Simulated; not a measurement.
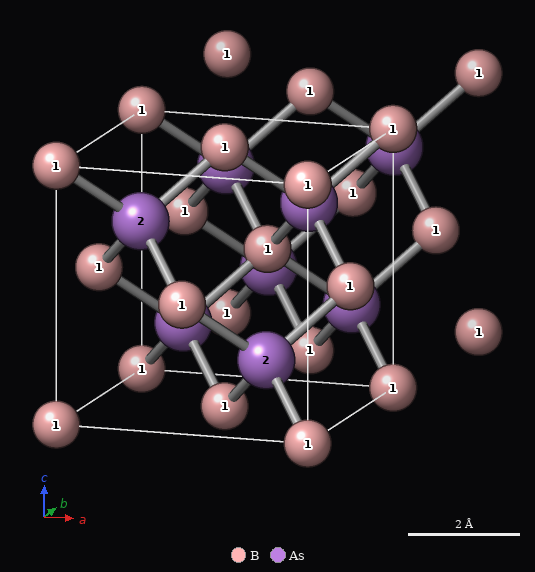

This is the input geometry for a relaxation of crystalline BAs (built on the zincblende type). A ball-and-stick model of the conventional cell (4 times the calculation's cell), repeated 1 × 2 × 1 with one cell outlined, seen slightly off an axis. Lengths and directions refer to the drawn axes.

Level of theory: DFT, r2SCAN, plane waves, PAW.

Input file:
```yaml
crystal:
  lattice:
    - [0.0, 2.4046251121, 2.4046251121]
    - [2.4046251121, 0.0, 2.4046251121]
    - [2.4046251121, 2.4046251121, 0.0]
  atoms:
    - { symbol: B, position: [0.0, 0.0, 0.0] }
    - { symbol: As, position: [0.25, 0.25, 0.25] }
kpoints:
  mp_grid: { grid: [8, 8, 8] }
hamiltonian:
  xc: r2scan
scf:
  occupations: { method: fermi_dirac, width: 0.02 }
relax:
  f_tol: 0.005
  cell: {}
output:
  write_density: true
  write_potential: true
  elf: true
  volumetric_format: npy
```

Launched with:
```bash
dft run input.yaml --threads 4 --pin off --max-ram 7372MiB --backend cpu --events-out ev --progress --plain --runs-dir out
```

What does the optimiser find from here?

Answer. The atoms keep their places relative to the cell (all moves are under 0.005 Å). The volume changes by −1.6 %, with a = b = c 4.809 → 4.784 Å (−0.5 %). Near-neighbour distances that change, for instance: B1–As2 2.082 → 2.071 Å. The space group stays F-43m (No. 216). After 2 accepted moves (3 points after the start) the energy has fallen by 3.0 meV per cell of the calculation. All forces vanish by symmetry, so only the cell relaxes. Pressure: −2.17 GPa at the start and 0.01 GPa at the end. At 1 point the geometry stayed and the basis and grid were re-selected for the new cell (energy shift of 0.1 meV per cell of the calculation at most each time). The run took 3.4 s on 4 threads of Arm Neoverse V1, with other jobs on the host, peak memory 0.38 GiB.

Final geometry:

```
B As
1.0
     0.00000    2.39187    2.39187
     2.39187    0.00000    2.39187
     2.39187    2.39187    0.00000
B As
1 1
Direct
  0.00000 0.00000 0.00000
  0.25000 0.25000 0.25000
```
